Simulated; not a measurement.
# Run report: Pd, geometry relaxation

Pd (P6/mmm, 1 atom in the cell), computed with DFT, PBE, PAW with the program's default frozen-core files, scalar-relativistic, no spin polarisation.

Its volume is 0.45 times that of the source entry. It belongs to a series of runs on one base structure; here: shape and atoms relaxed at 0.45 of the volume. Figures and captions count atoms from 1; the log counts them from 0 in places.

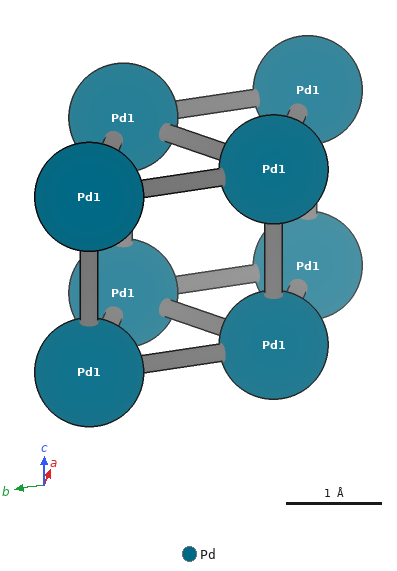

**Figure 1.** The structure as given in the input (ball-and-stick view of the cell of the calculation, seen at an oblique angle; atoms are numbered from 1 in the order of the input).

Key numbers

- outcome: converged
- space group (tolerance 0.01 Å): P6/mmm (191)
- electrons treated: 18
- free energy: −6961.0698 eV
- Fermi energy: 46.464 eV
- pressure: 886.72 GPa
- final volume: 7.48 Å³
- largest force (length of the vector) at the end: under 0.001 eV/Å
- final cell: a = 2.083 Å, b = 2.083 Å, c = 1.990 Å, α = 90.00°, β = 90.00°, γ = 120.00°
- hardware: 1 thread of Arm Neoverse V1, 24 GiB of memory available, shared host
- wall time: 7.9 s
- peak memory: 0.28 GiB

Remarks

The cell is under a pressure of 887 GPa at this level, so it is not at its equilibrium volume.

The input
```yaml
crystal:
  lattice:
    - [2.0653669066, 0.0, 0.0]
    - [-1.0326834533, 1.7886602092, 0.0]
    - [0.0, 0.0, 2.0237877076]
  atoms:
    - { symbol: Pd, position: [0.0, 0.0, 0.0] }
kpoints:
  mp_grid: { grid: [16, 16, 15] }
scf:
  occupations: { method: fermi_dirac, width: 0.08 }
hamiltonian:
  xc: pbe
  pseudopotentials: { kind: paw }
output:
  forces: true
  stress: true
relax:
  f_tol: 0.005
  max_steps: 30
  cell: { stress_tol: 0.64, fix: [volume] }
```

Command:
```bash
dft run input.yaml --threads 1 --pin off --max-ram 2048MiB --backend cpu --events-out ev --progress --plain --runs-dir out
```

What the program printed
```
Engine: dft, aarch64-unknown-linux-gnu
Pseudopotentials: kind: paw
Pseudopotential: Pd, paw, valence charge 18, recommended cutoff 420 eV (normal), Pd.paw
Functional definition: PBE
  parameter kappa = 0.804
  parameter beta = 0.06672455060314922
  exchange = pbe_x(kappa = kappa, mu = beta*pi^2/3)
  correlation = pbe_c(beta = beta)
Crystal: 1 atoms, lattice volume = 7.476 Å³
Basis set: ecut = 420 eV, 145 PW (Γ), exchange–correlation on 30×30×30 points (8 copies of the dense FFT grid, shifted against one another)
Bands: 13, of which v1, the nominal top of the filled ones, is band 9 counted from 1 (8 counted from 0)
Symmetry: 24 space group operations
Space group: P6/mmm (ITA 191), of the structure as read, at distance tolerance 2.0e-5 Å
k-points: 240 of 3840
Non-local potential: Pd, projectors of the file, l = 0: 2, l = 1: 2, l = 2: 2, l = 3: 1
PAW form: soft (Blöchl's): semilocal exchange-correlation on the pseudo side does not see the compensation charge
PAW one-centre angular grid: Pd, 590 points (default); XC on 64 Gauss nodes
Initial density: superposition of atomic densities (neutral atoms: chi_scale 0, normalization atom), corrected by the library's trained network
Initial wavefunctions: pseudopotential atomic-orbital guess
Functional: x = pbe(κ = 0.804, μ = 0.2195149727645171), c = pbe(β = 0.06672455060314922)
SCF iter   1: F=—  HF=-6961.006538 eV  |F-HF|=—  |Δ(HF+E_count)|=         —  Δρ=1.28e-2  dr2=3.14e-3  ethr=1.77e-3  ⟨swp⟩=5.4  Hψ=18186  notcnv=0
preconditioner: auto → none  [metal: Δε(μ)=0.033 eV  Ē_g=23.733 eV  σ=0.080 eV  W_gap=0.10  n_scr=2 (ndim 8)  ℏωp=42.9 eV  f_vac=0.000  D(μ)=0.35/eV (n_scr^D=0)  sad-step TF]
SCF iter   2: F=—  HF=-6961.011635 eV  |F-HF|=—  |Δ(HF+E_count)|=   5.10e-3  Δρ=6.73e-3  dr2=6.93e-4  ethr=1.75e-5  ⟨swp⟩=1.6  Hψ=5541  notcnv=0
SCF iter   3: F=—  HF=-6961.013937 eV  |F-HF|=—  |Δ(HF+E_count)|=   2.30e-3  Δρ=9.89e-4  dr2=4.30e-5  ethr=3.85e-6  ⟨swp⟩=2.5  Hψ=4878  notcnv=0
SCF iter   4: F=—  HF=-6961.013991 eV  |F-HF|=—  |Δ(HF+E_count)|=   5.46e-5  Δρ=1.79e-4  dr2=7.91e-7  ethr=2.39e-7  ⟨swp⟩=2.4  Hψ=4728  notcnv=0
SCF iter   5: F=—  HF=-6961.013991 eV  |F-HF|=—  |Δ(HF+E_count)|=   1.00e-7  Δρ=6.00e-5  dr2=1.27e-7  ethr=4.40e-9  ⟨swp⟩=2.0  Hψ=5062  notcnv=0
SCF iter   6: F=-6961.013991 eV  HF=-6961.013991 eV  |F-HF|=9.51e-9  |Δ(HF+E_count)|=   4.66e-8  Δρ=1.79e-5  dr2=1.04e-8  ethr=5.56e-10  ⟨swp⟩=4.1  Hψ=9670  notcnv=0
SCF 1 converged in 6 iterations: F = -6961.013991 eV  dr2 = 1.04e-8
  greatest PAW one-centre occupation: 1.002 electrons in one spin orbital (limit 2), on the Pd atom at site 0 (counted from 0), in its partial waves of l = 1
relax step   1: F+E_penalty+E_count = -6961.01399132 eV  Δ(F+E_penalty+E_count) = +0.000e0 eV  max|allowed force component| = 0.000e0 eV/Å  Δτ_max = 0.0000 Å  P = +890.192 GPa  Ω = 7.476 Å³  fix = [volume]  reactions: volume +890.192 GPa  (6 SCF iters, dr2 threshold 1.00e-7 eV, accepted)
Basis set: ecut = 420 eV, 151 PW (Γ), exchange–correlation on 30×30×30 points (8 copies of the dense FFT grid, shifted against one another)
Initial density: handed on by an earlier stage of this run
Initial wavefunctions: those handed on with the density
iter 1 solved again at ethr=3.07e-5 eV; its pass at ethr=3.10e-3 eV (dr2=5.52e-3 eV) is discarded
SCF iter   1: F=—  HF=-6960.901093 eV  |F-HF|=—  |Δ(HF+E_count)|=         —  Δρ=1.21e-2  dr2=5.36e-3  ethr=3.07e-5  ⟨swp⟩=1.2  Hψ=22919  notcnv=0
preconditioner: auto → none  [metal: Δε(μ)=0.052 eV  Ē_g=23.728 eV  σ=0.080 eV  W_gap=0.16  n_scr=0 (ndim 8)  ℏωp=42.9 eV  f_vac=0.000  D(μ)=0.39/eV (n_scr^D=0)]
SCF iter   2: F=—  HF=-6960.899248 eV  |F-HF|=—  |Δ(HF+E_count)|=   1.85e-3  Δρ=5.08e-3  dr2=5.52e-4  ethr=2.98e-5  ⟨swp⟩=2.1  Hψ=4864  notcnv=0
SCF iter   3: F=—  HF=-6960.899181 eV  |F-HF|=—  |Δ(HF+E_count)|=   6.75e-5  Δρ=9.73e-4  dr2=9.94e-6  ethr=3.07e-6  ⟨swp⟩=2.6  Hψ=5079  notcnv=0
SCF iter   4: F=—  HF=-6960.899235 eV  |F-HF|=—  |Δ(HF+E_count)|=   5.44e-5  Δρ=2.03e-4  dr2=1.76e-6  ethr=5.52e-8  ⟨swp⟩=2.1  Hψ=4843  notcnv=0
SCF iter   5: F=-6960.899234 eV  HF=-6960.899234 eV  |F-HF|=5.24e-9  |Δ(HF+E_count)|=   5.76e-7  Δρ=3.04e-5  dr2=1.30e-8  ethr=5.56e-10  ⟨swp⟩=3.4  Hψ=13003  notcnv=0
SCF 2 converged in 5 iterations: F = -6960.899234 eV  dr2 = 1.30e-8
  greatest PAW one-centre occupation: 1.003 electrons in one spin orbital (limit 2), on the Pd atom at site 0 (counted from 0), in its partial waves of l = 1
relax step   2: F+E_penalty+E_count = -6960.89923431 eV  Δ(F+E_penalty+E_count) = +1.148e-1 eV  max|allowed force component| = 0.000e0 eV/Å  Δτ_max = 0.0000 Å  P = +892.281 GPa  Ω = 7.476 Å³  energy of the carried Pulay correction = -8.250e-5 eV  fix = [volume]  (5 SCF iters, dr2 threshold 1.00e-7 eV, rejected (line search))
iter 1 solved again at ethr=1.60e-5 eV; its pass at ethr=3.10e-3 eV (dr2=2.88e-3 eV) is discarded
SCF iter   1: F=—  HF=-6961.070682 eV  |F-HF|=—  |Δ(HF+E_count)|=         —  Δρ=8.45e-3  dr2=2.81e-3  ethr=1.60e-5  ⟨swp⟩=1.1  Hψ=22343  notcnv=0
preconditioner: auto → none  [metal: Δε(μ)=0.015 eV  Ē_g=23.724 eV  σ=0.080 eV  W_gap=0.05  n_scr=2 (ndim 8)  ℏωp=42.9 eV  f_vac=0.000  D(μ)=0.33/eV (n_scr^D=0)]
SCF iter   2: F=—  HF=-6961.069654 eV  |F-HF|=—  |Δ(HF+E_count)|=   1.03e-3  Δρ=3.40e-3  dr2=2.53e-4  ethr=1.56e-5  ⟨swp⟩=2.3  Hψ=4941  notcnv=0
SCF iter   3: F=—  HF=-6961.069615 eV  |F-HF|=—  |Δ(HF+E_count)|=   3.88e-5  Δρ=8.43e-4  dr2=9.92e-6  ethr=1.40e-6  ⟨swp⟩=2.8  Hψ=5040  notcnv=0
SCF iter   4: F=—  HF=-6961.069674 eV  |F-HF|=—  |Δ(HF+E_count)|=   5.91e-5  Δρ=1.94e-4  dr2=6.66e-7  ethr=5.51e-8  ⟨swp⟩=2.3  Hψ=4742  notcnv=0
SCF iter   5: F=—  HF=-6961.069674 eV  |F-HF|=—  |Δ(HF+E_count)|=   3.32e-8  Δρ=1.76e-5  dr2=4.48e-9  ethr=3.70e-9  ⟨swp⟩=2.3  Hψ=4442  notcnv=0
SCF iter   6: F=-6961.069674 eV  HF=-6961.069674 eV  |F-HF|=3.91e-11  |Δ(HF+E_count)|=   3.05e-9  Δρ=1.20e-6  dr2=5.03e-11  ethr=9.10e-12  ⟨swp⟩=4.4  Hψ=10066  notcnv=0
SCF 3 converged in 6 iterations: F = -6961.069674 eV  dr2 = 5.03e-11
relax step   3: F+E_penalty+E_count = -6961.06967400 eV  Δ(F+E_penalty+E_count) = -5.568e-2 eV  max|allowed force component| = 0.000e0 eV/Å  Δτ_max = 0.0000 Å  P = +886.794 GPa  Ω = 7.476 Å³  energy of the carried Pulay correction = -2.928e-5 eV  fix = [volume]  reactions: volume +886.794 GPa  (6 SCF iters, accepted)
iter 1 solved again at ethr=1.33e-8 eV; its pass at ethr=3.10e-3 eV (dr2=2.39e-6 eV) is discarded
SCF iter   1: F=—  HF=-6961.069739 eV  |F-HF|=—  |Δ(HF+E_count)|=         —  Δρ=2.03e-4  dr2=1.46e-6  ethr=1.33e-8  ⟨swp⟩=2.1  Hψ=20340  notcnv=0
preconditioner: auto → none  [metal: Δε(μ)=0.034 eV  Ē_g=23.726 eV  σ=0.080 eV  W_gap=0.11  n_scr=2 (ndim 8)  ℏωp=42.9 eV  f_vac=0.000  D(μ)=0.33/eV (n_scr^D=0)]
SCF iter   2: F=—  HF=-6961.069798 eV  |F-HF|=—  |Δ(HF+E_count)|=   5.93e-5  Δρ=9.24e-5  dr2=1.75e-7  ethr=8.12e-9  ⟨swp⟩=2.7  Hψ=5028  notcnv=0
SCF iter   3: F=-6961.069798 eV  HF=-6961.069798 eV  |F-HF|=1.55e-9  |Δ(HF+E_count)|=   1.98e-8  Δρ=1.45e-5  dr2=1.90e-9  ethr=5.56e-10  ⟨swp⟩=4.2  Hψ=9692  notcnv=0
SCF 4 converged in 3 iterations: F = -6961.069798 eV  dr2 = 1.90e-9
relax step   4: F+E_penalty+E_count = -6961.06979845 eV  Δ(F+E_penalty+E_count) = -1.244e-4 eV  max|allowed force component| = 0.000e0 eV/Å  Δτ_max = 0.0000 Å  P = +886.737 GPa  Ω = 7.476 Å³  energy of the carried Pulay correction = -3.077e-5 eV  fix = [volume]  reactions: volume +886.737 GPa  (3 SCF iters, dr2 threshold 1.00e-7 eV, accepted)
Initial wavefunctions: pseudopotential atomic-orbital guess (no wavefunctions were taken with the density)
iter 1 solved again at ethr=4.05e-8 eV; its pass at ethr=3.10e-3 eV (dr2=7.29e-6 eV) is discarded
SCF iter   1: F=—  HF=-6961.069704 eV  |F-HF|=—  |Δ(HF+E_count)|=         —  Δρ=2.47e-4  dr2=3.94e-7  ethr=4.05e-8  ⟨swp⟩=3.4  Hψ=26674  notcnv=0
preconditioner: auto → none  [metal: Δε(μ)=0.035 eV  Ē_g=23.726 eV  σ=0.080 eV  W_gap=0.11  n_scr=2 (ndim 8)  ℏωp=42.9 eV  f_vac=0.000  D(μ)=0.33/eV (n_scr^D=0)]
SCF iter   2: F=—  HF=-6961.069766 eV  |F-HF|=—  |Δ(HF+E_count)|=   6.19e-5  Δρ=1.12e-4  dr2=5.22e-8  ethr=2.19e-9  ⟨swp⟩=2.2  Hψ=4739  notcnv=0
SCF iter   3: F=-6961.069767 eV  HF=-6961.069767 eV  |F-HF|=1.88e-8  |Δ(HF+E_count)|=   5.72e-7  Δρ=1.90e-5  dr2=1.26e-9  ethr=9.10e-12  ⟨swp⟩=3.5  Hψ=12722  notcnv=0
SCF 5 converged in 3 iterations: F = -6961.069767 eV  dr2 = 1.26e-9
relax step   5: F+E_penalty+E_count = -6961.06976687 eV  Δ(F+E_penalty+E_count) = +3.157e-5 eV  max|allowed force component| = 0.000e0 eV/Å  Δτ_max = 0.0000 Å  P = +886.723 GPa  Ω = 7.476 Å³  fix = [volume]  reactions: volume +886.723 GPa  stress off target by 2.81e-1 GPa on what of the cell is left free  SCF on the basis re-selected at this cell (its energy is not comparable with the rows above)  (3 SCF iters)
```

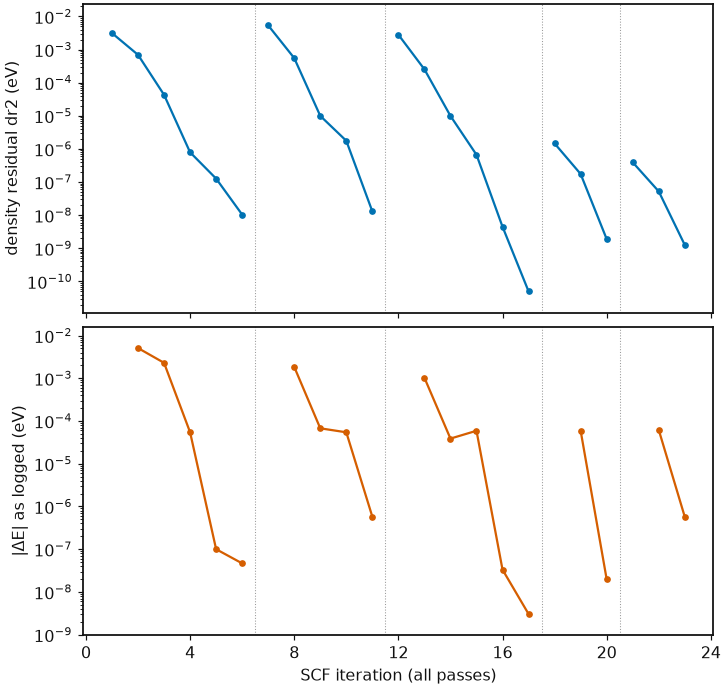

**Figure 2.** Convergence of the self-consistent field: density residual dr2 and size of the energy change against the SCF iteration. The dotted lines part the SCF passes of the relaxation: geometry steps, rejected trials and re-solves on a re-selected basis. The 5 passes take 3 to 6 iterations each, 23 in all.

```
basis re-selected at this cell: Δ(F+E_penalty+E_count) = +3.157e-5 eV, ΔP = -0.014 GPa vs the last step (what re-selecting the basis moved, of the pressure what is left beyond the Pulay correction that the steps carried, after the strain that the cell walked since its last selection, with what the two solves' SCF thresholds leave and, on support functions, any second-order correction that the steps lacked; it is no measure of the basis error at this ecutwfc). This SCF's stress stands 2.81e-1 GPa from its target on what of the cell is left free (relax.cell.stress_tol is 6.40e-1 GPa) and its largest allowed force component is 0.00e0 eV/Å (relax.f_tol is 5.00e-3 eV/Å): within both
SCF converged after 3 iterations
Free energy (F): -6961.069767 eV
Harris-Foulkes:  -6961.069767 eV  (|F-HF|=1.88e-8)
Internal energy: -6961.062826 eV  (E = F + TS)
E sigma→0 (E₀):  -6961.066296 eV
Entropy (-TS):   -0.006941 eV (-6.941 meV/atom)
Fermi energy:    46.463972 eV
--- Per-component energies (eV) ---
  E_band       = 258.724895
  E_kinetic    = 560.407404
  E_local      = -835.857132  (includes V_loc(G=0)·N_el)
  E_nonlocal   = 227.864183
  E_hartree    = 438.441764
  E_xc         = -180.259196
  E_vxc        = -227.399215  (∫ρ·V_xc dr)
  E_paw        = -3759.797928  (= ΣΔE_a)
  E_vpaw       = -343.174495  (= ΣTr[D̂ρ^β])
  E_aug_tail   = 0.000211  (compensation charges beyond the density's cutoff)
  E_ewald      = -3411.862131
  E_smearing   = -0.006941  (= −TS)
  E_closure    = 0.000000  (closes the sum)
  Σ components = -6961.069767   (vs F -6961.069767, Δ=0.00e0)
--- Forces (eV/Å), atoms counted from 1 ---
  atom   1  Pd    -0.00000000     0.00000000     0.00000000
  max |Σ_I F_I| component: 3.29e-32 eV/Å
--- Stress (GPa, compression-positive) ---
      886.582245      -0.000000       0.000000
       -0.000000     886.582245       0.000000
        0.000000       0.000000     887.003207
  P = ⅓ Tr σ = 886.7226 GPa (8867.226 kbar)
--- Relaxed structure (4 steps of the walk, 3 accepted, 1 SCFs on fresh bases) ---
  F+E_penalty+E_count = -6961.06976687 eV   max|allowed force component| = 0.000e0 eV/Å   (the final SCF, on the basis selected at the relaxed cell)
  cell:  # Å, volume = 7.4764 Å³
    - [2.0827747863664943, 0.0, 0.0]
    - [-1.0413873931832471, 1.8037358753550914, 0.0]
    - [0.0, 0.0, 1.9900993535705547]
  atoms:
    - { symbol: Pd, position: [0.0, 0.0, 0.0] }
```

Trajectory as extended XYZ (Å, eV, eV/Å), 5 frames, from step=1 to step=5
```
1
Lattice="2.0654 0.0000 0.0000 -1.0327 1.7887 0.0000 0.0000 0.0000 2.0238" Properties=species:S:1:pos:R:3:forces:R:3 step=1 energy=-6961.01399 pressure_GPa=890.19
Pd    0.0000    0.0000    0.0000    0.0000   0.0000   0.0000
1
Lattice="2.1130 0.0000 0.0000 -1.0565 1.8299 0.0000 0.0000 0.0000 1.9335" Properties=species:S:1:pos:R:3:forces:R:3 step=2 energy=-6960.89923 pressure_GPa=892.28 accepted=F
Pd    0.0000    0.0000    0.0000    0.0000   0.0000   0.0000
1
Lattice="2.0819 0.0000 0.0000 -1.0410 1.8030 0.0000 0.0000 0.0000 1.9917" Properties=species:S:1:pos:R:3:forces:R:3 step=3 energy=-6961.06967 pressure_GPa=886.79
Pd    0.0000    0.0000    0.0000    0.0000   0.0000   0.0000
1
Lattice="2.0828 0.0000 0.0000 -1.0414 1.8037 0.0000 0.0000 0.0000 1.9901" Properties=species:S:1:pos:R:3:forces:R:3 step=4 energy=-6961.06980 pressure_GPa=886.74
Pd    0.0000    0.0000    0.0000    0.0000   0.0000   0.0000
1
Lattice="2.0828 0.0000 0.0000 -1.0414 1.8037 0.0000 0.0000 0.0000 1.9901" Properties=species:S:1:pos:R:3:forces:R:3 step=5 energy=-6961.06977 pressure_GPa=886.72
Pd    0.0000    0.0000    0.0000    0.0000   0.0000   0.0000
```
